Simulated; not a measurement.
A series of calculations on ThSi2 and related structures

**1. Relaxation**

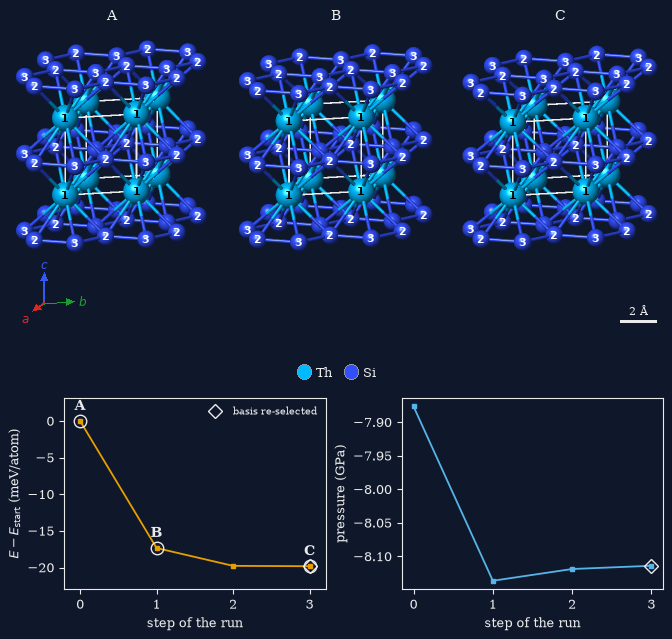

Frames of a relaxation of a crystal of ThSi$_{2}$ (built on the AlB2 type) (coarse preliminary run), marked on the history of the run. The picture is a ball-and-stick view of the cell of the calculation, seen slightly off an axis.

Theory: DFT PBE, scalar-relativistic, plane waves, PAW. (plane-wave cutoff 420 eV; k-point mesh 6 × 6 × 4; occupations gaussian; smearing width 0.05 eV; no spin polarisation; cell relaxed at fixed volume; force threshold 0.04 eV/Å; at most 40 steps)

Q: What happens along the run?

A: The atoms keep their places relative to the cell (all moves are under 0.005 Å). The drawn cell changes at constant volume: a = b 4.143 → 4.248 Å (+2.5 %), c 4.486 → 4.268 Å (−4.9 %). Among the contacts that change: Si2–Si3 2.392 → 2.452 Å, Th1–Si2 3.279 → 3.251 Å. The space group stays P6/mmm (No. 191). The energy falls by 19.8 meV per atom in 2 accepted moves (3 points after the start). All forces vanish by symmetry, so only the cell relaxes. Pressure: −7.88 GPa at the start and −8.11 GPa at the end. The SCF was repeated once at an unchanged geometry on a basis and grid sized afresh for the cell, which shifted the energy by 0.1 meV per atom at most. Energy changes below include the shifts from bases selected anew. From step 0 to 1: energy −17.3 meV per atom. From step 1 to 3: energy −2.5 meV per atom.

**2. Relaxation**

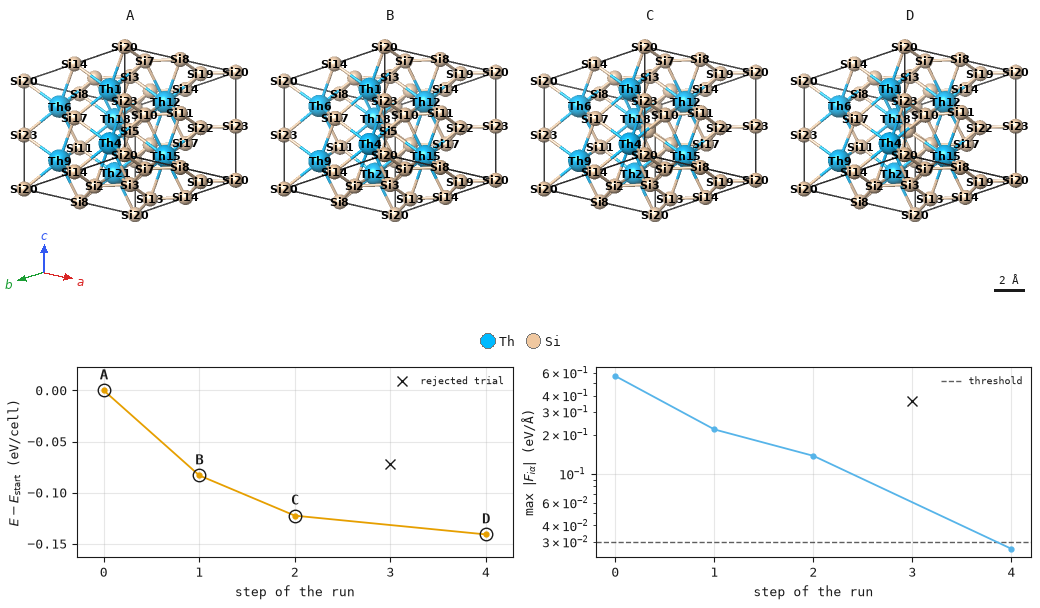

Frames of a relaxation of a defect cell of composition Th$_{8}$Si$_{15}$ (coarse preliminary run), marked on the history of the run. Style: ball-and-stick. Shown: the cell of the calculation (origin shifted), from a free direction.

Case: one Si removed, atoms relaxed.

These are results of DFT PBE, scalar-relativistic, plane waves, PAW, not measurements. Set-up: plane-wave cutoff 420 eV; k-point mesh 2 × 2 × 2; occupations gaussian; smearing width 0.05 eV; no spin polarisation; atoms relaxed in a fixed cell; force threshold 0.03 eV/Å; at most 30 steps.

Question: Describe the path.

Answer: The largest moves, 0.15 Å, are those of Si atoms. By element the largest moves are Si 0.15 Å, Th 0.02 Å. The cell stays as it was. Some distances before and after: Si–Th 3.164 → 3.270 Å, Si–Si 2.381 → 2.438 Å, Si–Th 3.164 → 3.120 Å, Si–Th 3.164 → 3.182 Å. After 3 accepted moves (4 points after the start) the energy has fallen by 0.141 eV per cell of the calculation. The largest force component goes from 0.57 to 0.026 eV/Å. The line search rejected the trial step at point 3 of the run, counted from 0. Cost: 9.3 s on 8 threads of Arm Neoverse V2 (shared host), peak memory 1.5 GiB. From step 0 to 1: Si atoms move most (0.09 Å), energy −83.1 meV per cell of the calculation. From step 1 to 2: Si atoms move most (0.03 Å), energy −39.3 meV per cell of the calculation. From step 2 to 4: Si atoms move most (0.04 Å), energy −18.4 meV per cell of the calculation.

```tsv
step	E − E(0), meV/atom	largest force component, eV/Å	note
0	0.00	0.5652	
1	-3.61	0.2194	
2	-5.32	0.1373	
3	-3.13	0.3626	rejected
4	-6.12	0.0264
```

Limits of the set-up: the k-point mesh may be coarse for a cell with partly filled bands; the periodic images lie only 8.2 Å apart, so the values are limited by the cell's size.

**3. Path**

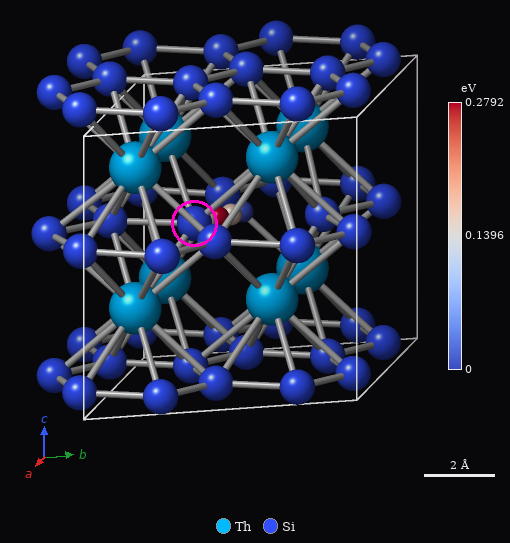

A search for the minimum-energy path of a defect cell of composition Th8Si15 (23 atoms in the cell) by the nudged elastic band. Images are numbered from 0 (start) to 4 (end). The start is drawn whole; smaller spheres mark the moving atoms (Si) in the later images, joined by lines and coloured by the energy of the image relative to the start. The picture is a ball-and-stick view of the simulation cell (origin moved), seen slightly off an axis. The moving atom is ringed, with any periodic copies. Bonds to atoms that aren't drawn are left out.

Level of theory: DFT PBE, scalar-relativistic, plane waves, PAW. Set-up: plane-wave cutoff 420 eV; k-point mesh 2 × 2 × 2; Gaussian smearing 0.05 eV; 3 movable images; climbing image.

What moves, how far, and at what cost in energy?

It is a vacancy jump: a nearby atom moves into the empty site and leaves its own site empty. A Si atom travels furthest, 2.07 Å from end to end, along [−1 1 0], on a straight line. At the highest image its nearest neighbour (Th) is 2.97 Å away, against 2.44 Å at the start, and the surrounding atoms stand up to 0.07 Å off the mean of their end positions. The barrier is about 0.279 eV in both directions, with image 2 at the top; the ends have the same energy. The band converged in 4 iterations, with a climbing image at the top.

Limits of the set-up: the k-point mesh may be coarse for a cell with partly filled bands; the periodic images lie only 8.2 Å apart, so the values are limited by the cell's size.
